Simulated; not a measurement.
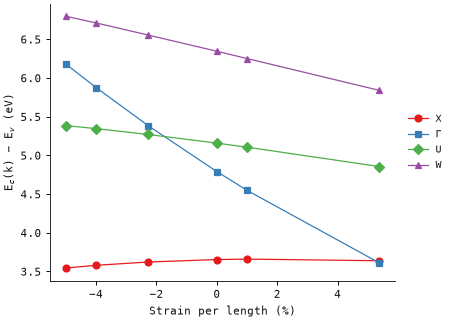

Lowest conduction level at each named k point, counted from the valence-band top at Γ. The names follow the standardised cell of this lattice; in reduced coordinates of the cell that was run, X is (0.5, 0, 0.5), U is (0.625, 0.25, 0.625) and W is (0.5, 0.25, 0.75).

System: rocksalt CaO, space group Fm-3m (No. 225), 2 atoms in the primitive cell, relaxed with r2SCAN; unstrained, cubic a = 4.795 Å. All lengths are scaled by the strain listed; symmetry fixes the atoms. Points keep the names and reduced coordinates of the unstrained primitive cell. Computed with an electronic-structure code: PBE, built-in PAW set, no spin polarisation, no spin-orbit coupling, 10×10×10 k mesh, 420 eV cutoff.

Question: How does each level move from −5 % to +5.38 %?

Answer: X goes from 3.54 through a maximum of 3.66 eV near +1 % to 3.64 eV, Γ falls by 2.57 eV, U falls by 0.52 eV and W falls by 0.96 eV.

Question: How fast do the levels move with strain?

Answer: Straight lines through the points have slopes of −248 at Γ, −51 at U and −92 at W (meV for each 1 % of strain). The points bend away from straight lines by up to 0.08 eV, so these are means over the range. No slope is given for X, where the curve bends too much.

The values:
| strain | X (eV) | Γ (eV) | U (eV) | W (eV) |
| --- | --- | --- | --- | --- |
| −5 % | 3.54 | 6.18 | 5.38 | 6.80 |
| −4 % | 3.58 | 5.88 | 5.35 | 6.71 |
| −2.28 % | 3.62 | 5.38 | 5.27 | 6.55 |
| 0 % | 3.65 | 4.79 | 5.16 | 6.34 |
| +1 % | 3.66 | 4.55 | 5.11 | 6.25 |
| +5.38 % | 3.64 | 3.61 | 4.86 | 5.84 |

LDA, GGA and most meta-GGA functionals understate gaps.

Cost: 6 timed runs behind this (PBE single point; inputs of 2 atoms) took 0.55 to 2.4 s of wall time each (median 1.3 s), on 2 to 4 threads of Intel Xeon at 2.5 GHz (Skylake/Cascade Lake), where recorded. Launch command of the longest: `dft run input.yaml --threads 4 --pin off --max-ram 4608MiB --backend cpu --events-out ev --progress --plain --runs-dir out`. Some hosts were shared with other jobs. The program was a development build.
